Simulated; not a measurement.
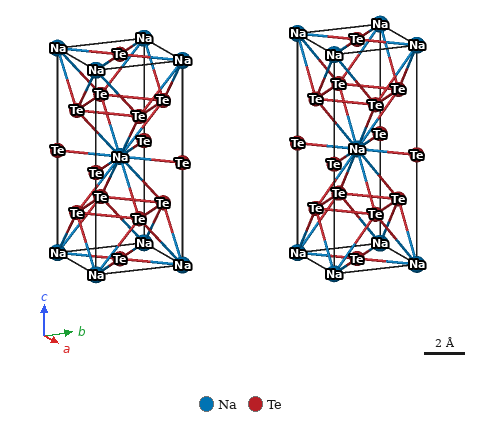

Two geometries of a crystal of NaTe3 (built on the TiAl3 (D0_22)_139 type), drawn at one scale. One is the start of a relaxation, the other its converged end. The picture is a ball-and-stick view of the conventional cell (2 times the calculation's cell), seen slightly off an axis. Lengths and directions refer to the drawn axes.

All numbers below come from DFT PBE, scalar-relativistic, plane waves, PAW. Settings: plane-wave cutoff 420 eV; k-point mesh 14 × 14 × 14; occupations gaussian; smearing width 0.1 eV; no spin polarisation; cell and atoms relaxed; force threshold 0.01 eV/Å; at most 80 steps.

### Which one is relaxed?

The right one is the relaxed one. Case: TiAl3 (D0_22) type (I4/mmm, No. 139). The atoms keep their places relative to the cell (all moves are under 0.005 Å). The drawn cell changes as follows: a = b 4.753 → 4.536 Å (−4.6 %), c 10.617 → 11.376 Å (+7.2 %); the volume changes by −2.4 %. Among the contacts that change: Na–Te 3.361 → 3.208 Å, Te–Te 3.361 → 3.208 Å, Na–Te 3.563 → 3.638 Å. The space group stays I4/mmm (No. 139). The energy falls by 29.8 meV per atom in 4 accepted moves (5 points after the start). All forces vanish by symmetry, so only the cell relaxes. Pressure: −1.35 GPa at the start and 0.00 GPa at the end. The SCF was repeated once at an unchanged geometry on a basis and grid sized afresh for the cell, which shifted the energy by 0.1 meV per atom at most.

The PBE cell relaxation behind this (4 atoms in its input) took 2.5 min of wall time on one thread of Intel Xeon 6975P-C (Granite Rapids), with a peak memory of 0.99 GiB. The command was `dft run input.yaml --threads 1 --pin off --max-ram 2560MiB --backend cpu --events-out ev --progress --plain --runs-dir out`. The host was shared, so the time is rough. The program was a development build.
